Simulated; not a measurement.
# Single-point calculation, with input and output: AlGa2N2 (charge +6)

AlGa2N2 (P4/mmm, 5 atoms in the cell, total charge +6), computed with DFT, PBE, plane waves, PAW, no spin polarisation.

The structure was made by a generator, so it may or may not be a known phase. Some settings of this run were made unusual or wrong on purpose. Figures and captions count atoms from 1; the log counts them from 0 in places.

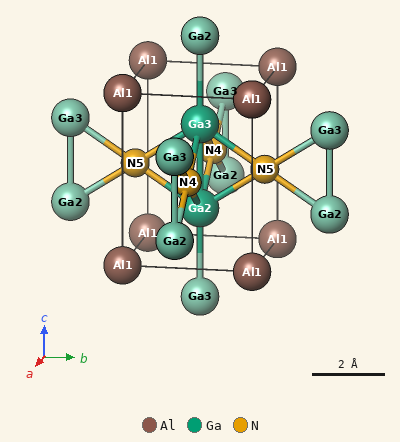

Fig. 1: The structure as given in the input (ball-and-stick view of the cell of the calculation, seen slightly off an axis; neighbours outside the cell are drawn fainter; atoms are numbered from 1 in the order of the input). An atom can appear more than once, as a periodic image.

The input:
```yaml
crystal:
  lattice:
    - [3.6797506684, 0.0, 0.0]
    - [0.0, 3.6797506684, 0.0]
    - [0.0, 0.0, 4.9624935041]
  atoms:
    - { symbol: Al, position: [0.0, 0.0, 0.0] }
    - { symbol: Ga, position: [0.5, 0.5, 0.2563690577] }
    - { symbol: Ga, position: [0.5, 0.5, 0.7436309423] }
    - { symbol: "N", position: [0.0, 0.5, 0.5] }
    - { symbol: "N", position: [0.5, 0.0, 0.5] }
basis:
  ecutwfc: 420
kpoints:
  mp_grid: { grid: [10, 10, 8] }
hamiltonian:
  xc: pbe
scf:
  occupations: { method: gaussian, width: 0.1 }
  max_iter: 80
output:
  forces: true
  eigenvalues: true
  stress: true
total_charge: 6
```

Command:
```bash
dft run input.yaml --threads 1 --pin off --max-ram 2560MiB --backend cpu --events-out ev --progress --plain --runs-dir out
```

The program's output:
```
Engine: dft, x86_64-unknown-linux-gnu
Pseudopotentials: kind: paw
Pseudopotential: Al, paw, valence charge 3, recommended cutoff 420 eV (normal), Al.paw
Pseudopotential: Ga, paw, valence charge 13, recommended cutoff 420 eV (normal), Ga.paw
Pseudopotential: N, paw, valence charge 5, recommended cutoff 420 eV (normal), N.paw
Functional definition: PBE
  parameter kappa = 0.804
  parameter beta = 0.06672455060314922
  exchange = pbe_x(kappa = kappa, mu = beta*pi^2/3)
  correlation = pbe_c(beta = beta)
Crystal: 5 atoms, lattice volume = 67.195 Å³
Basis set: ecut = 420 eV, 1329 PW (Γ), exchange–correlation on 50×50×72 points (8 copies of the dense FFT grid, shifted against one another)
Bands: 22, of which v1, the nominal top of the filled ones, is band 17 counted from 1 (16 counted from 0)
Symmetry: 16 space group operations
Space group: P4/mmm (ITA 123), of the structure as read, at distance tolerance 4.1e-5 Å
k-points: 105 of 800
Non-local potential: Al, projectors of the file, l = 0: 2, l = 1: 2, l = 2: 1
Non-local potential: Ga, projectors of the file, l = 0: 2, l = 1: 2, l = 2: 3, l = 3: 1
Non-local potential: N, projectors of the file, l = 0: 2, l = 1: 2, l = 2: 1
PAW form: soft (Blöchl's): semilocal exchange-correlation on the pseudo side does not see the compensation charge
PAW one-centre angular grid: Al, 110 points (default); XC on 64 Gauss nodes
PAW one-centre angular grid: Ga, 590 points (default); XC on 64 Gauss nodes
PAW one-centre angular grid: N, 110 points (default); XC on 64 Gauss nodes
Initial density: superposition of atomic densities (neutral atoms scaled as one to the charged cell's electrons: chi_scale 0, normalization atom), corrected by the library's trained network
Initial wavefunctions: pseudopotential atomic-orbital guess
Functional: x = pbe(κ = 0.804, μ = 0.2195149727645171), c = pbe(β = 0.06672455060314922)
SCF iter   1: F=—  HF=-8970.961775 eV  |F-HF|=—  |Δ(HF+E_count)|=         —  Δρ=4.76e-1  dr2=1.16e2  ethr=1.77e-3  ⟨swp⟩=5.1  Hψ=11485  notcnv=0
preconditioner: auto → Kerker (q_TF=auto, 2.423 Å⁻¹)  [metal: Δε(μ)=0.019 eV  Ē_g=8.772 eV  σ=0.100 eV  W_gap=0.11  n_scr=18 (ndim 8)  ℏωp=16.3 eV  f_vac=0.000  D(μ)=2.49/eV (n_scr^D=20)]
SCF iter   2: F=—  HF=-8931.742678 eV  |F-HF|=—  |Δ(HF+E_count)|=    3.92e1  Δρ=2.45e-1  dr2=4.42e1  ethr=1.77e-3  ⟨swp⟩=4.0  Hψ=7891  notcnv=0  defer=72
SCF iter   3: F=—  HF=-8915.157423 eV  |F-HF|=—  |Δ(HF+E_count)|=    1.66e1  Δρ=7.64e-2  dr2=9.03e0  ethr=1.77e-3  ⟨swp⟩=4.9  Hψ=7921  notcnv=0  defer=68
SCF iter   4: F=—  HF=-8911.869657 eV  |F-HF|=—  |Δ(HF+E_count)|=    3.29e0  Δρ=6.32e-2  dr2=2.20e0  ethr=1.77e-3  ⟨swp⟩=4.7  Hψ=6776  notcnv=0  defer=88
SCF iter   5: F=—  HF=-8911.742549 eV  |F-HF|=—  |Δ(HF+E_count)|=   1.27e-1  Δρ=4.92e-2  dr2=1.15e0  ethr=1.77e-3  ⟨swp⟩=3.8  Hψ=5067  notcnv=0  defer=88
SCF iter   6: F=—  HF=-8911.237341 eV  |F-HF|=—  |Δ(HF+E_count)|=   5.05e-1  Δρ=1.55e-2  dr2=1.03e-1  ethr=1.77e-3  ⟨swp⟩=3.6  Hψ=5088  notcnv=0  defer=89
SCF iter   7: F=—  HF=-8911.255507 eV  |F-HF|=—  |Δ(HF+E_count)|=   1.82e-2  Δρ=8.23e-3  dr2=2.36e-2  ethr=3.13e-4  ⟨swp⟩=3.2  Hψ=5034  notcnv=0  defer=87
SCF iter   8: F=—  HF=-8911.245703 eV  |F-HF|=—  |Δ(HF+E_count)|=   9.80e-3  Δρ=2.16e-3  dr2=1.96e-3  ethr=7.15e-5  ⟨swp⟩=2.0  Hψ=3589  notcnv=0  defer=87
SCF iter   9: F=—  HF=-8911.245130 eV  |F-HF|=—  |Δ(HF+E_count)|=   5.73e-4  Δρ=3.51e-4  dr2=6.14e-5  ethr=5.94e-6  ⟨swp⟩=2.2  Hψ=3848  notcnv=0  defer=87
SCF iter  10: F=—  HF=-8911.245168 eV  |F-HF|=—  |Δ(HF+E_count)|=   3.82e-5  Δρ=3.84e-5  dr2=8.42e-7  ethr=1.86e-7  ⟨swp⟩=2.0  Hψ=3694  notcnv=0  defer=87
SCF iter  11: F=-8911.245169 eV  HF=-8911.245169 eV  |F-HF|=7.24e-8  |Δ(HF+E_count)|=   1.03e-6  Δρ=8.33e-6  dr2=3.86e-8  ethr=3.03e-10  ⟨swp⟩=8.9  Hψ=15181  notcnv=0
SCF 1 converged in 11 iterations: F = -8911.245169 eV  dr2 = 3.86e-8
  greatest PAW one-centre occupation: 0.994 electrons in one spin orbital (limit 2), on the Ga atom at site 2 (counted from 0), in its partial waves of l = 2
```

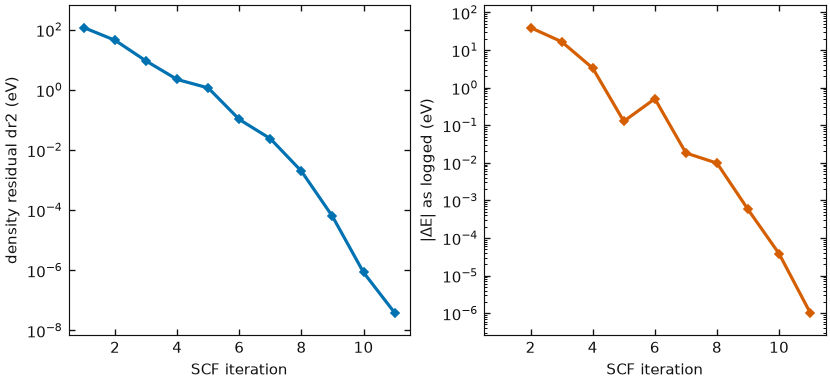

Fig. 2: Convergence of the self-consistent field: density residual dr2 and size of the energy change against the SCF iteration. The residual falls at every step.

```
SCF converged after 11 iterations
Free energy (F): -8911.245169 eV
Harris-Foulkes:  -8911.245169 eV  (|F-HF|=7.24e-8)
Internal energy: -8911.233475 eV  (E = F + TS)
E sigma→0 (E₀):  -8911.239322 eV
Entropy (-TS):   -0.011694 eV (-2.339 meV/atom)
Fermi energy:    5.856931 eV
--- Per-component energies (eV) ---
  E_band       = -91.846778
  E_kinetic    = 412.441263
  E_local      = -4607.105805  (includes V_loc(G=0)·N_el)
  E_nonlocal   = 944.296281
  E_hartree    = 2123.784123
  E_xc         = -230.358520
  E_vxc        = -210.341987  (∫ρ·V_xc dr)
  E_paw        = -4702.872931  (= ΣΔE_a)
  E_vpaw       = -878.707603  (= ΣTr[D̂ρ^β])
  E_aug_tail   = -0.000027  (compensation charges beyond the density's cutoff)
  E_ewald      = -2851.417858
  E_smearing   = -0.011694  (= −TS)
  E_closure    = -0.000000  (closes the sum)
  E_deformation_potential = 95.665517  (in the stress; not in F)
  Σ components = -8911.245169   (vs F -8911.245169, Δ=0.00e0)
--- Forces (eV/Å), atoms counted from 1 ---
  atom   1  Al    -0.00000000    -0.00000000     0.00000000
  atom   2  Ga     0.00000000     0.00000000     0.53567595
  atom   3  Ga     0.00000000     0.00000000    -0.53567595
  atom   4  N      0.00000000     0.00000000     0.00000000
  atom   5  N      0.00000000    -0.00000000     0.00000000
  max |Σ_I F_I| component: 9.27e-30 eV/Å
--- Stress (GPa, compression-positive) ---
       40.367152       0.000000       0.000000
        0.000000      40.367152       0.000000
        0.000000       0.000000      51.340450
  P = ⅓ Tr σ = 44.0249 GPa (440.249 kbar)
--- Band table (eV; the first three rows and the last of 105) ---
  k-point 0: bands = ["-7.7914", "-5.9164", "-5.5315", "-5.3431", "-5.3431", "-5.0122", "-4.9506", "-4.8962", "-4.8709", "-4.8709", "-4.7932", "-3.5604", "2.3446", "2.7712", "3.8102", "3.8102", "6.5599", "7.6363", "7.6363", "10.1210", "12.2926", "12.8728"]
  k-point 1: bands = ["-7.7810", "-5.9131", "-5.5042", "-5.3291", "-5.3291", "-5.0163", "-4.9486", "-4.8982", "-4.8873", "-4.8873", "-4.8194", "-3.5596", "1.6228", "3.6496", "3.8289", "3.8289", "6.5473", "7.6378", "7.6378", "10.0184", "11.9500", "12.6222"]
  k-point 2: bands = ["-7.7558", "-5.9049", "-5.4263", "-5.2904", "-5.2904", "-5.0261", "-4.9430", "-4.9320", "-4.9320", "-4.9038", "-4.8945", "-3.5578", "0.9307", "3.8743", "3.8743", "4.8001", "6.5177", "7.6405", "7.6405", "9.5701", "11.6798", "12.1551"]
  k-point 104: bands = ["-6.5799", "-6.5799", "-5.2241", "-5.0638", "-5.0519", "-5.0519", "-4.9887", "-4.9792", "-4.9576", "-4.9135", "-4.3247", "-4.3247", "-0.1296", "4.2291", "4.3417", "4.3417", "4.6031", "7.5113", "8.1937", "8.5290", "10.5609", "10.5609"]
```

Outcome:

- outcome: converged
- space group (tolerance 0.01 Å): P4/mmm (123)
- electrons treated: 33
- free energy: −8911.2452 eV
- Fermi energy: 5.857 eV
- gap on the k-point mesh: none (metallic)
- pressure: 44.02 GPa
- largest force (length of the vector): 0.536 eV/Å
- hardware: 1 thread of Intel Xeon @ 2.50GHz (Skylake/Cascade Lake), 189 GiB of memory available, shared host
- wall time: 30 s
- peak memory: 0.43 GiB

Diagnosis:

The input was spoiled on purpose: a charge that the system can't hold (`total_charge`). So large a charge makes the cell unphysical, and its energy depends on the uniform background. The run converged all the same; its numbers are those of the faulty input and shouldn't be used. The cell is charged and computed with a neutralising background, so its energy and pressure depend on the cell and aren't those of a real crystal.
